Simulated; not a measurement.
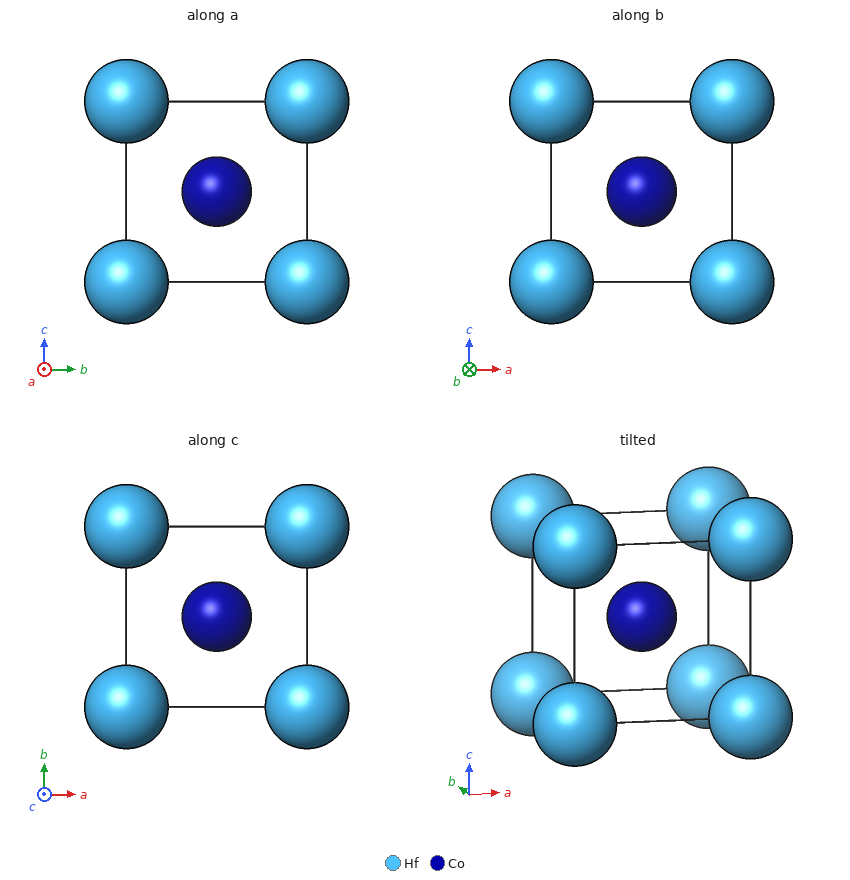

Spheres-only representation of a periodic structure, projected along the a axis, along the b axis, along the c axis and slightly off an axis. The lines enclose the conventional unit cell; boundary atoms appear with their images.

Lattice parameters: a = 3.1640 Å, b = 3.1640 Å, c = 3.1640 Å, α = 90.000°, β = 90.000°, γ = 90.000°.

### Record the structure as a CIF in P1 with every atom of the cell.

```cif
data_structure
_symmetry_space_group_name_H-M 'P 1'
_symmetry_Int_Tables_number 1
_cell_length_a 3.1640
_cell_length_b 3.1640
_cell_length_c 3.1640
_cell_angle_alpha 90.000
_cell_angle_beta 90.000
_cell_angle_gamma 90.000
_cell_volume 31.67
loop_
_atom_site_label
_atom_site_type_symbol
_atom_site_fract_x
_atom_site_fract_y
_atom_site_fract_z
_atom_site_occupancy
Hf1 Hf 0.0000 0.0000 0.0000 1
Co1 Co 0.5000 0.5000 0.5000 1
```

The cell started as a structure type known for this compound. Earlier steps of the study, as a rule a relaxation of our own, may have changed the cell and positions, so they can lie some per cent off the listed ones. It went into a calculation with the program.

Cost: the run behind this (2 atoms in its input, 2 SCF iterations) took 33 s on 4 threads of Intel Xeon 6975P-C (Granite Rapids), with a peak memory of 1.1 GiB. Launch command: `dft run input.yaml --threads 4 --pin off --max-ram 9216MiB --backend cpu --events-out ev --progress --plain --runs-dir out`. The host was shared with other jobs. The program was a development build.
